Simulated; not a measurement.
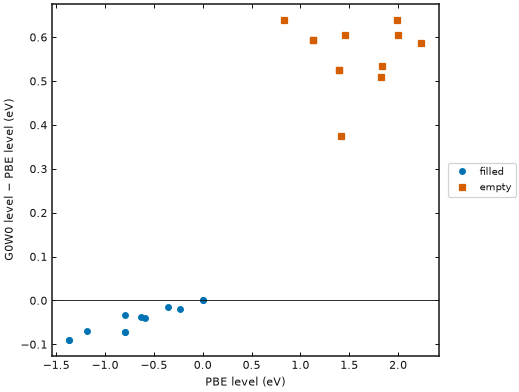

Change of each level from PBE to G0W0 against its PBE energy, both sets counted from their own valence top.

System: chalcopyrite-type ZnSnP₂, space group I-42d (No. 122), 8 atoms in the primitive cell, relaxed with r2SCAN; a = 5.650 Å, c = 11.327 Å (tetragonal axes). Starting point: PBE, built-in PAW set, no spin polarisation, no spin-orbit coupling, 4×4×4 k mesh, 420 eV cutoff, fixed occupations. Many-body step: G0W0 with empty bands 539, screening cutoff 120 eV and frequency treatment contour deformation.

Question: By how much does the gap open?

Answer: Over the k points that were corrected, the smallest gap goes from 0.83 eV in PBE (direct at Γ) to 1.47 eV in G0W0 (direct at Γ), a change of +0.64 eV (+77 %).

Question: Is the correction a rigid shift of the empty levels?

Answer: Counted from the valence top, the lowest empty level moves by +0.64 eV at Γ, +0.59 eV at X and +0.52 eV at Z; over the 6 points that were corrected the shifts run from +0.51 to +0.64 eV: a spread of 0.13 eV on a mean of 0.58 eV, so one scissor shift describes this level only roughly. The top filled level also moves against the valence top, by −0.09 eV at Z.

Question: What are the quasiparticle weights at the band edges?

Answer: The quasiparticle weight (renormalisation factor) lies between 0.73 and 0.76 for the top filled and first empty levels.

| k point | PBE direct gap (eV) | G0W0 direct gap (eV) |
| --- | --- | --- |
| Γ | 0.83 | 1.47 |
| X | 1.92 | 2.59 |
| Z | 2.76 | 3.38 |

The filled d shell of Zn makes such GW gaps lie low. The GW screening of so narrow a gap isn't settled on this k mesh. Spin-orbit coupling is left out, which matters for Sn. The k mesh is thin for GW. Bands, cutoffs and mesh are finite, so these values aren't at the basis limit.
